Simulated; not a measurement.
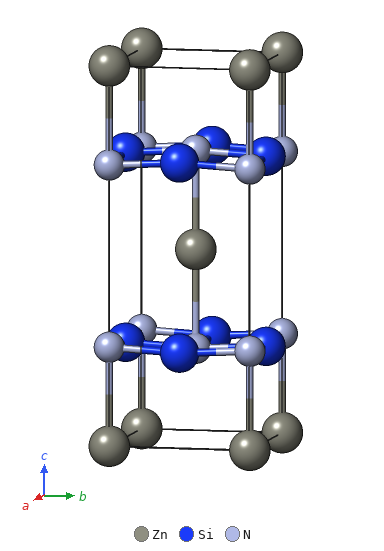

We look at a ball-and-stick model of the crystal slightly off an axis. One conventional unit cell is outlined, and atoms on its boundary appear in each equivalent place. Cell: a = 3.73 Å, b = 3.73 Å, c = 9.92 Å, α = 90.00°, β = 90.00°, γ = 90.00°.

Provenance: a structure type filled with these elements by a generator (whether the compound takes this form wasn't checked). Earlier steps of the study may have refined or changed the cell and positions. The program was used for an electronic-structure calculation on it.

**Summary of the structure:**

The solid is ZnSi$_{2}$N$_{2}$. Space group I4/mmm (No. 139), lattice body-centred tetragonal. The structure is of the kind named ThCr₂Si₂ type. In the cell are 2 Zn, 4 Si, 4 N, which makes 2 formula units. Zn bonds to two N in a linear arrangement at about 2.6 Å. Each Si atom is coordinated by four N in a square planar arrangement at about 1.9 Å. The coordination shell of N holds four Si and one Zn in a distorted square pyramidal arrangement (about 1.9 Å to Si, 2.6 Å to Zn). The bonds build a three-dimensional framework.

Theory: DFT PBE, scalar-relativistic, plane waves, PAW. Numerical settings: plane-wave cutoff 420 eV, k-points about 0.17 Å⁻¹ apart, Gaussian smearing of 0.1 eV, no spin polarisation.

**What is the band gap, if any?**

No gap: in this calculation bands cross the Fermi level.

**What charge does Bader's analysis assign to each element?**

Zn +0.12 e; Si +2.28 e; N -2.34 e.

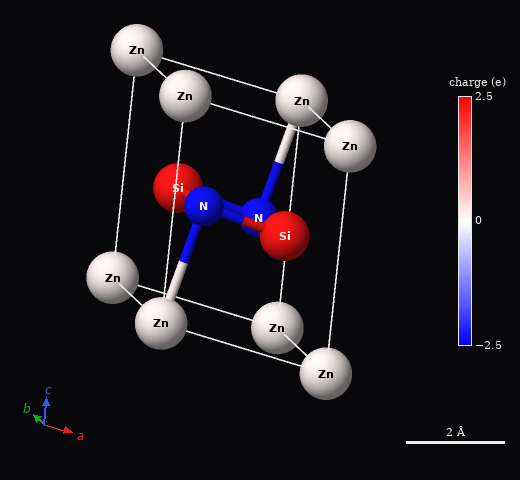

The atoms coloured by those charges. The run's cell of 5 atoms is drawn in a reduced setting, so axes and origin can differ from the first picture.

**Are forces and stress small enough to call this relaxed?**

Yes. All forces vanish to within 0.01 eV/Å. The pressure is 0.0 GPa, close to zero.

Timing: the PBE single point behind this (5 atoms in its input) took 1.7 min on one thread of Intel Xeon at 2.7 GHz, with a peak memory of 0.75 GiB. Launch command: `dft run input.yaml --threads 1 --pin off --max-ram 2560MiB --backend cpu --events-out ev --progress --plain --runs-dir out`. The host was shared, so the time is rough. The program was a development build.
